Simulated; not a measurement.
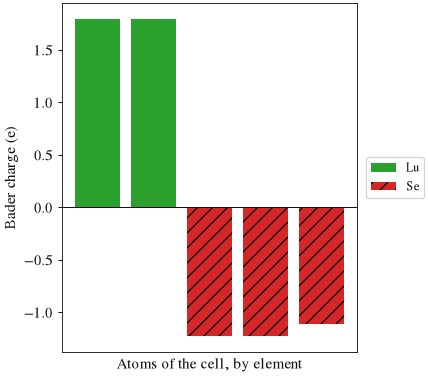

Bader charges of the atoms (positive: electrons lost).

System: Lu2Se3, space group P-6m2 (No. 187), 5 atoms in the cell.

Space group P-6m2 (No. 187). a = 4.369 Å, b = 4.369 Å, c = 12.055 Å, α = 90.00°, β = 90.00°, γ = 120.00°
| atom | site | symmetry | x | y | z |
| --- | --- | --- | --- | --- | --- |
| Lu | 2h | 3m. | 0.3333 | 0.6667 | 0.2112 |
| Se | 2g | 3m. | 0.0000 | 0.0000 | 0.7024 |
| Se | 1c | -6m2 | 0.3333 | 0.6667 | 0.0000 |

Method: DFT PBE, scalar-relativistic, plane waves, PAW, no spin polarisation, 6×6×4 k mesh, Gaussian smearing of 0.02 eV.

Which way does charge flow, and how much?

Answer. The Bader charges are Lu +1.79 e and Se from −1.23 to −1.12 e. Electrons move from Lu to Se, 3.6 e a cell.

The structure is an invented one, so it need not be a known or stable phase. Spin-orbit coupling is left out, which matters for Lu.

The PBE single point behind this (5 atoms in its input) took 2.2 min of wall time on one thread of Intel Xeon Platinum 8375C (Ice Lake), with a peak memory of 1.1 GiB. The host was shared, so the time is rough. The program was a development build.
